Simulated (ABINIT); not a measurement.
## Geometry relaxation, with input and output: TiO (part 3 of 3)

Continued. System: TiO (F-43m, 2 atoms in the cell). Method: Kohn-Sham DFT of a periodic cell, LDA, JTH PAW LDA v2.0, no spin polarisation (ABINIT 10.8.3); cutoff 625.86 eV, 7×7×7 k-mesh, fermi-dirac of 0.05 eV. The structure was built on a prototype by a generator; it need not be a known phase.

## Log, continued
```
--- !ResultsGS
iteration_state: {dtset: 1, itime: 5, icycle: 1, }
comment   : Summary of ground state results
lattice_vectors:
- [  0.0000000,   4.2915175,   4.2915175, ]
- [  4.2915175,   0.0000000,   4.2915175, ]
- [  4.2915175,   4.2915175,   0.0000000, ]
lattice_lengths: [   6.06912,    6.06912,    6.06912, ]
lattice_angles: [ 60.000,  60.000,  60.000, ] # degrees, (23, 13, 12)
lattice_volume:   1.5807480E+02
convergence: {deltae: -6.821E-13, res2:  8.209E-11, residm:  2.814E-08, diffor: null, }
etotal    :  -7.49683158E+01
entropy   :   0.00000000E+00
fermie    :   3.22215006E-01
cartesian_stress_tensor: # hartree/bohr^3
- [  1.02756278E-05,   0.00000000E+00,   0.00000000E+00, ]
- [  0.00000000E+00,   1.02756278E-05,   0.00000000E+00, ]
- [  0.00000000E+00,   0.00000000E+00,   1.02756278E-05, ]
pressure_GPa:  -3.0232E-01
xred      :
- [ -1.8115E-32,  -1.8115E-32,   3.0191E-32, Ti]
- [  2.5000E-01,   2.5000E-01,   2.5000E-01,  O]
cartesian_forces: # hartree/bohr
- [ -0.00000000E+00,  -0.00000000E+00,  -0.00000000E+00, ]
- [ -0.00000000E+00,  -0.00000000E+00,  -0.00000000E+00, ]
force_length_stats: {min:   0.00000000E+00, max:   0.00000000E+00, mean:   0.00000000E+00, }
...

 Integrated electronic density in atomic spheres:
 ------------------------------------------------
 Atom  Sphere_radius  Integrated_density
    1        2.30803         10.42149411
    2        1.41465          4.59434907

---OUTPUT-----------------------------------------------------------------------

 Cartesian coordinates (xcart) [bohr]
  5.18259845723304E-32  5.18259845723304E-32 -1.55477953716991E-31
  2.14575874016924E+00  2.14575874016924E+00  2.14575874016924E+00
 Reduced coordinates (xred)
 -1.81145660514388E-32 -1.81145660514388E-32  3.01909434190647E-32
  2.50000000000000E-01  2.50000000000000E-01  2.50000000000000E-01
 Cartesian forces (fcart) [Ha/bohr]; max,rms= 0.00000E+00 0.00000E+00 (free atoms)
 -0.00000000000000E+00 -0.00000000000000E+00 -0.00000000000000E+00
 -0.00000000000000E+00 -0.00000000000000E+00 -0.00000000000000E+00
 Gradient of E wrt nuclear positions in reduced coordinates (gred)
  0.00000000000000E+00  0.00000000000000E+00  0.00000000000000E+00
  0.00000000000000E+00  0.00000000000000E+00  0.00000000000000E+00
 Scale of Primitive Cell (acell) [bohr]
  6.06912222385588E+00  6.06912222385588E+00  6.06912222385588E+00
 Real space primitive translations (rprimd) [bohr]
  0.00000000000000E+00  4.29151748033847E+00  4.29151748033847E+00
  4.29151748033847E+00  0.00000000000000E+00  4.29151748033847E+00
  4.29151748033847E+00  4.29151748033847E+00  0.00000000000000E+00
 Unitary Cell Volume (ucvol) [Bohr^3]=  1.58074804439069E+02
 Angles (23,13,12)= [degrees]
  6.00000000000000E+01  6.00000000000000E+01  6.00000000000000E+01
 Lengths [Bohr]
  6.06912222385588E+00  6.06912222385588E+00  6.06912222385588E+00
 Stress tensor in cartesian coordinates (strten) [Ha/bohr^3]
  1.02756277547029E-05  0.00000000000000E+00  0.00000000000000E+00
  0.00000000000000E+00  1.02756277546960E-05  0.00000000000000E+00
  0.00000000000000E+00  0.00000000000000E+00  1.02756277547029E-05
 Total energy (etotal) [Ha]= -7.49683158086223E+01

 Difference of energy with previous step (new-old):
           Absolute (Ha)=-1.39167E-04
           Relative     =-1.85634E-06

--- Iteration: ( 6/50) Internal Cycle: (1/1)
--------------------------------------------------------------------------------

---SELF-CONSISTENT-FIELD CONVERGENCE--------------------------------------------

--- !BeginCycle
iteration_state: {dtset: 1, itime: 6, icycle: 1, }
solver: {iscf: 17, nstep: 80, nline: 4, wfoptalg: 10, }
tolerances: {tolvrs: 1.00E-10, }
...

     iter   Etot(hartree)      deltaE(h)  residm     nres2
 ETOT  1  -74.968351626070    -7.497E+01 9.178E-06 2.264E-02
 ETOT  2  -74.968324316151     2.731E-05 3.598E-06 6.670E-03
 ETOT  3  -74.968317872449     6.444E-06 3.432E-06 1.443E-03
 ETOT  4  -74.968317016444     8.560E-07 7.266E-07 1.431E-04
 ETOT  5  -74.968317069506    -5.306E-08 1.771E-07 2.674E-05
 ETOT  6  -74.968317066131     3.375E-09 3.513E-08 1.597E-05
 ETOT  7  -74.968317050975     1.516E-08 8.994E-08 2.193E-07
 ETOT  8  -74.968317051219    -2.441E-10 2.023E-07 5.304E-08
 ETOT  9  -74.968317051185     3.421E-11 8.524E-08 3.019E-09
 ETOT 10  -74.968317051189    -4.192E-12 1.960E-07 2.513E-09
 ETOT 11  -74.968317051187     2.572E-12 9.409E-08 9.037E-12

 At SCF step   11       nres2   =  9.04E-12 < tolvrs=  1.00E-10 =>converged.

 Cartesian components of stress tensor (hartree/bohr^3)
  sigma(1 1)= -1.46037681E-07  sigma(3 2)=  0.00000000E+00
  sigma(2 2)= -1.46037681E-07  sigma(3 1)=  0.00000000E+00
  sigma(3 3)= -1.46037681E-07  sigma(2 1)=  0.00000000E+00

--- !ResultsGS
iteration_state: {dtset: 1, itime: 6, icycle: 1, }
comment   : Summary of ground state results
lattice_vectors:
- [  0.0000000,   4.2893017,   4.2893017, ]
- [  4.2893017,   0.0000000,   4.2893017, ]
- [  4.2893017,   4.2893017,   0.0000000, ]
lattice_lengths: [   6.06599,    6.06599,    6.06599, ]
lattice_angles: [ 60.000,  60.000,  60.000, ] # degrees, (23, 13, 12)
lattice_volume:   1.5783009E+02
convergence: {deltae:  2.572E-12, res2:  9.037E-12, residm:  9.409E-08, diffor: null, }
etotal    :  -7.49683171E+01
entropy   :   0.00000000E+00
fermie    :   3.22911238E-01
cartesian_stress_tensor: # hartree/bohr^3
- [ -1.46037681E-07,   0.00000000E+00,   0.00000000E+00, ]
- [  0.00000000E+00,  -1.46037681E-07,   0.00000000E+00, ]
- [  0.00000000E+00,   0.00000000E+00,  -1.46037681E-07, ]
pressure_GPa:   4.2966E-03
xred      :
- [ -1.8115E-32,  -1.8115E-32,   3.0191E-32, Ti]
- [  2.5000E-01,   2.5000E-01,   2.5000E-01,  O]
cartesian_forces: # hartree/bohr
- [ -0.00000000E+00,  -0.00000000E+00,  -0.00000000E+00, ]
- [ -0.00000000E+00,  -0.00000000E+00,  -0.00000000E+00, ]
force_length_stats: {min:   0.00000000E+00, max:   0.00000000E+00, mean:   0.00000000E+00, }
...

 Integrated electronic density in atomic spheres:
 ------------------------------------------------
 Atom  Sphere_radius  Integrated_density
    1        2.30803         10.43580155
    2        1.41465          4.59241797

---OUTPUT-----------------------------------------------------------------------

 Cartesian coordinates (xcart) [bohr]
  5.17992265709820E-32  5.17992265709820E-32 -1.55397679712946E-31
  2.14465087476665E+00  2.14465087476665E+00  2.14465087476665E+00
 Reduced coordinates (xred)
 -1.81145660514388E-32 -1.81145660514388E-32  3.01909434190647E-32
  2.50000000000000E-01  2.50000000000000E-01  2.50000000000000E-01
 Cartesian forces (fcart) [Ha/bohr]; max,rms= 0.00000E+00 0.00000E+00 (free atoms)
 -0.00000000000000E+00 -0.00000000000000E+00 -0.00000000000000E+00
 -0.00000000000000E+00 -0.00000000000000E+00 -0.00000000000000E+00
 Gradient of E wrt nuclear positions in reduced coordinates (gred)
  0.00000000000000E+00  0.00000000000000E+00  0.00000000000000E+00
  0.00000000000000E+00  0.00000000000000E+00  0.00000000000000E+00
 Scale of Primitive Cell (acell) [bohr]
  6.06598870730063E+00  6.06598870730063E+00  6.06598870730063E+00
 Real space primitive translations (rprimd) [bohr]
  0.00000000000000E+00  4.28930174953329E+00  4.28930174953329E+00
  4.28930174953329E+00  0.00000000000000E+00  4.28930174953329E+00
  4.28930174953329E+00  4.28930174953329E+00  0.00000000000000E+00
 Unitary Cell Volume (ucvol) [Bohr^3]=  1.57830086520466E+02
 Angles (23,13,12)= [degrees]
  6.00000000000000E+01  6.00000000000000E+01  6.00000000000000E+01
 Lengths [Bohr]
  6.06598870730063E+00  6.06598870730063E+00  6.06598870730063E+00
 Stress tensor in cartesian coordinates (strten) [Ha/bohr^3]
 -1.46037681267308E-07  0.00000000000000E+00  0.00000000000000E+00
  0.00000000000000E+00 -1.46037681263839E-07  0.00000000000000E+00
  0.00000000000000E+00  0.00000000000000E+00 -1.46037681263839E-07
 Total energy (etotal) [Ha]= -7.49683170511868E+01

 Difference of energy with previous step (new-old):
           Absolute (Ha)=-1.24256E-06
           Relative     =-1.65745E-08

 At Broyd/MD step   6, gradients are converged :
  max grad (force/stress) = 1.4604E-05 < tolmxf= 2.0000E-05 ha/bohr (free atoms)

================================================================================

 ----iterations are completed or convergence reached----

 Mean square residual over all n,k,spin=   38.832E-11; max=  94.094E-09
 reduced coordinates (array xred) for    2 atoms
      -0.000000000000     -0.000000000000      0.000000000000
       0.250000000000      0.250000000000      0.250000000000
 rms dE/dt=  0.0000E+00; max dE/dt=  0.0000E+00; dE/dt below (all hartree)
    1       0.000000000000      0.000000000000      0.000000000000
    2       0.000000000000      0.000000000000      0.000000000000

 cartesian coordinates (angstrom) at end:
    1      0.00000000000000     0.00000000000000    -0.00000000000000
    2      1.13490036749976     1.13490036749976     1.13490036749976

 cartesian forces (hartree/bohr) at end:
    1     -0.00000000000000    -0.00000000000000    -0.00000000000000
    2     -0.00000000000000    -0.00000000000000    -0.00000000000000
 frms,max,avg= 0.0000000E+00 0.0000000E+00   0.000E+00  0.000E+00  0.000E+00 h/b

 cartesian forces (eV/Angstrom) at end:
    1     -0.00000000000000    -0.00000000000000    -0.00000000000000
    2     -0.00000000000000    -0.00000000000000    -0.00000000000000
 frms,max,avg= 0.0000000E+00 0.0000000E+00   0.000E+00  0.000E+00  0.000E+00 e/A
 length scales=  6.065988707301  6.065988707301  6.065988707301 bohr
              =  3.209982983321  3.209982983321  3.209982983321 angstroms
 Fermi (or HOMO) energy (hartree) =   0.32291   Average Vxc (hartree)=  -0.42495
 Eigenvalues (hartree) for nkpt=  20  k points:
 kpt#   1, nband= 13, wtk=  0.00292, kpt=  0.0000  0.0000  0.0000 (reduced coord)
  -1.78292   -0.91805   -0.91805   -0.91805   -0.46377    0.04426    0.04426    0.04426
   0.28308    0.34033    0.34033    0.45230    0.45230
      occupation numbers for kpt#   1
   2.00000    2.00000    2.00000    2.00000    2.00000    2.00000    2.00000    2.00000
   2.00000    0.00015    0.00015    0.00000    0.00000
 prteigrs : prtvol=0 or 1, do not print more k-points.

--- !EnergyTerms
iteration_state     : {dtset: 1, itime: 6, icycle: 1, }
comment             : Components of total free energy in Hartree
kinetic             :  1.54388756675083E+01
hartree             :  1.63249070611998E+01
xc                  : -6.16595332317944E+00
Ewald energy        : -5.48314159249161E+01
psp_core            :  3.35482455680653E+00
local_psp           : -4.99450103066242E+01
PAW spherical_terms :  8.56337705066000E-01
internal            : -7.49674345641391E+01
'-kT*entropy'       : -8.82118085570358E-04
total_energy        : -7.49683166822247E+01
total_energy_eV     : -2.03999182145104E+03
...

--- !EnergyTermsDC
iteration_state     : {dtset: 1, itime: 6, icycle: 1, }
comment             : '"Double-counting" decomposition of free energy'
band_energy         : -9.09194512620192E+00
Ewald energy        : -5.48314159249161E+01
psp_core            :  3.35482455680653E+00
xc_dc               : -1.50148568716221E+01
PAW spherical_terms :  6.15958432832276E-01
internal            : -7.49674349331013E+01
'-kT*entropy'       : -8.82118085570358E-04
total_energy_dc     : -7.49683170511868E+01
total_energy_dc_eV  : -2.03999183149101E+03
...

--- !EnergyTermsWithPAWCore
iteration_state     : {dtset: 1, itime: 6, icycle: 1, }
comment             : 'Components of total free energy, including PAW core contributions'
Total energy        : -9.26908408012042E+02
Total energy DC     : -9.26908408381005E+02
Total energy (eV)   : -2.52224627050630E+04
Total energy DC (eV): -2.52224627151030E+04
...

 Cartesian components of stress tensor (hartree/bohr^3)
  sigma(1 1)= -1.46037681E-07  sigma(3 2)=  0.00000000E+00
  sigma(2 2)= -1.46037681E-07  sigma(3 1)=  0.00000000E+00
  sigma(3 3)= -1.46037681E-07  sigma(2 1)=  0.00000000E+00

-Cartesian components of stress tensor (GPa)         [Pressure=  4.2966E-03 GPa]
- sigma(1 1)= -4.29657692E-03  sigma(3 2)=  0.00000000E+00
- sigma(2 2)= -4.29657692E-03  sigma(3 1)=  0.00000000E+00
- sigma(3 3)= -4.29657692E-03  sigma(2 1)=  0.00000000E+00

== END DATASET(S) ==============================================================
================================================================================

 -outvars: echo values of variables after computation  --------
            acell      6.0659887073E+00  6.0659887073E+00  6.0659887073E+00 Bohr
           etotal     -7.4968317051E+01
            fcart     -0.0000000000E+00 -0.0000000000E+00 -0.0000000000E+00
                      -0.0000000000E+00 -0.0000000000E+00 -0.0000000000E+00
            rprim      0.0000000000E+00  7.0710678119E-01  7.0710678119E-01
                       7.0710678119E-01  0.0000000000E+00  7.0710678119E-01
                       7.0710678119E-01  7.0710678119E-01  0.0000000000E+00
           strten     -1.4603768127E-07 -1.4603768126E-07 -1.4603768126E-07
                       0.0000000000E+00  0.0000000000E+00  0.0000000000E+00
           xangst      2.7410970225E-32  2.7410970225E-32 -8.2232910676E-32
                       1.1349003675E+00  1.1349003675E+00  1.1349003675E+00
             xred     -1.8114566051E-32 -1.8114566051E-32  3.0190943419E-32
                       2.5000000000E-01  2.5000000000E-01  2.5000000000E-01
 Calculation completed.
```

## Trajectory as extended XYZ (Å, eV, eV/Å), 6 frames, from step=0 to step=5
```
2
Lattice="0.0000 2.4693 2.4693 2.4693 0.0000 2.4693 2.4693 2.4693 0.0000" Properties=species:S:1:pos:R:3:forces:R:3 step=0 energy=-2039.22010
Ti    0.0000    0.0000    0.0000    0.0000   0.0000   0.0000
O     1.2346    1.2346    1.2346    0.0000   0.0000   0.0000
2
Lattice="0.0000 2.3952 2.3952 2.3952 0.0000 2.3952 2.3952 2.3952 0.0000" Properties=species:S:1:pos:R:3:forces:R:3 step=1 energy=-2039.65576
Ti    0.0000    0.0000    0.0000    0.0000   0.0000   0.0000
O     1.1976    1.1976    1.1976    0.0000   0.0000   0.0000
2
Lattice="0.0000 2.2148 2.2148 2.2148 0.0000 2.2148 2.2148 2.2148 0.0000" Properties=species:S:1:pos:R:3:forces:R:3 step=2 energy=-2039.90801
Ti    0.0000    0.0000    0.0000    0.0000   0.0000   0.0000
O     1.1074    1.1074    1.1074    0.0000   0.0000   0.0000
2
Lattice="0.0000 2.2822 2.2822 2.2822 0.0000 2.2822 2.2822 2.2822 0.0000" Properties=species:S:1:pos:R:3:forces:R:3 step=3 energy=-2039.98801
Ti    0.0000    0.0000    0.0000    0.0000   0.0000   0.0000
O     1.1411    1.1411    1.1411    0.0000   0.0000   0.0000
2
Lattice="0.0000 2.2710 2.2710 2.2710 0.0000 2.2710 2.2710 2.2710 0.0000" Properties=species:S:1:pos:R:3:forces:R:3 step=4 energy=-2039.99180
Ti    0.0000    0.0000    0.0000    0.0000   0.0000   0.0000
O     1.1355    1.1355    1.1355    0.0000   0.0000   0.0000
2
Lattice="0.0000 2.2698 2.2698 2.2698 0.0000 2.2698 2.2698 2.2698 0.0000" Properties=species:S:1:pos:R:3:forces:R:3 step=5 energy=-2039.99183
Ti    0.0000    0.0000    0.0000    0.0000   0.0000   0.0000
O     1.1349    1.1349    1.1349    0.0000   0.0000   0.0000
```

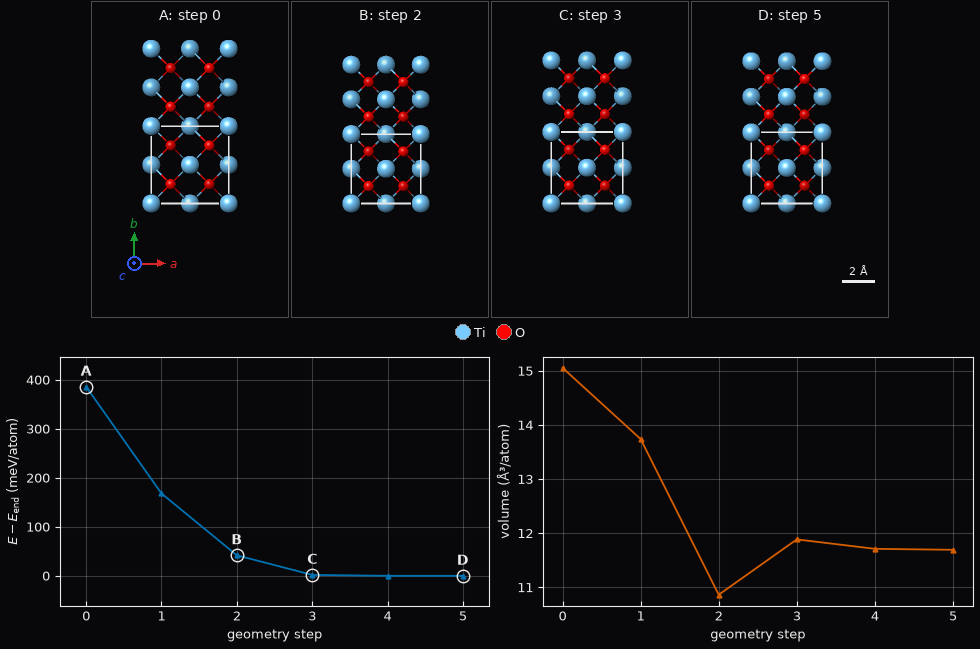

Frames of the relaxation (ball-and-stick view of the cell 4 times as large as that of the calculation, set on its symmetry axes, repeated 1 × 2 × 1, along the c axis) above the curves, on which the letters mark them (steps are counted from 0).

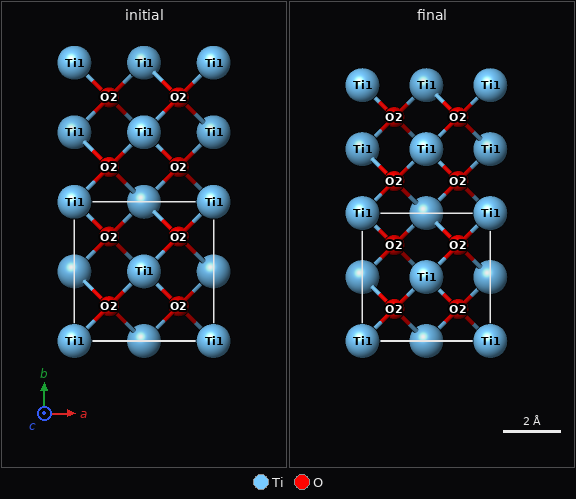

Before (left) and after (right) the relaxation, at one scale (ball-and-stick view of the cell 4 times as large as that of the calculation, set on its symmetry axes, repeated 1 × 2 × 1, along the c axis). No atom moves by more than 0.005 Å relative to the cell. Cell: a = b = c 4.939 → 4.540 Å (−8.1 %). Volume −22.3 %. Among the contacts that change: Ti1–O2 2.138 → 1.966 Å. The space group stays F-43m (No. 216). The energy falls by 386 meV per atom in 5 geometry steps. All forces vanish by symmetry, so only the cell relaxes. (Atoms are counted from 1 in the order of the input.)

This output came from the following input.

## Input
```
pp_dirpath "./"
pseudos "Ti.LDA_PW-JTH.xml, O.LDA_PW-JTH.xml"

acell 3.4921057126 3.4921057126 3.4921057126 Angstrom
rprim
     0.0000000000     0.7071067812     0.7071067812
     0.7071067812     0.0000000000     0.7071067812
     0.7071067812     0.7071067812     0.0000000000
ntypat 2
znucl 22 8
natom 2
typat 1 2
chkprim 0
chksymtnons 0
tolsym 1.0e-6
xred
            0.0            0.0            0.0
            1/4            1/4            1/4

ecut 23.0
pawecutdg 45.0
ecutsm 0.5

kptopt 1
ngkpt 7 7 7
nshiftk 1
shiftk 0.0 0.0 0.0

ixc 7

nband 13
occopt 3
tsmear 0.00183747

nstep 80
tolvrs 1.0e-10

iomode 3
prteig 0
prtebands 0
prtwf 0
prtden 0

ionmov 2
optcell 2
ntime 50
tolmxf 2.0e-5
dilatmx 1.08
```

Launch command:
```bash
abinit run.abi > log 2>&1
```

## Results in brief

| quantity | value |
| --- | --- |
| outcome | converged |
| space group (tolerance 0.01 Å) | F-43m (216) |
| electrons treated | 18 |
| free energy | −2039.9918 eV |
| Fermi energy | 8.787 eV |
| gap on the k-point mesh | none (metallic) |
| pressure | 0.00 GPa |
| final volume | 23.39 Å³ |
| largest force (length of the vector) at the end | under 0.001 eV/Å |
| final cell | a = 3.210 Å, b = 3.210 Å, c = 3.210 Å, α = 60.00°, β = 60.00°, γ = 60.00° |
| hardware | 1 thread of Intel Xeon (Granite Rapids), 144 GiB of memory available, shared host |
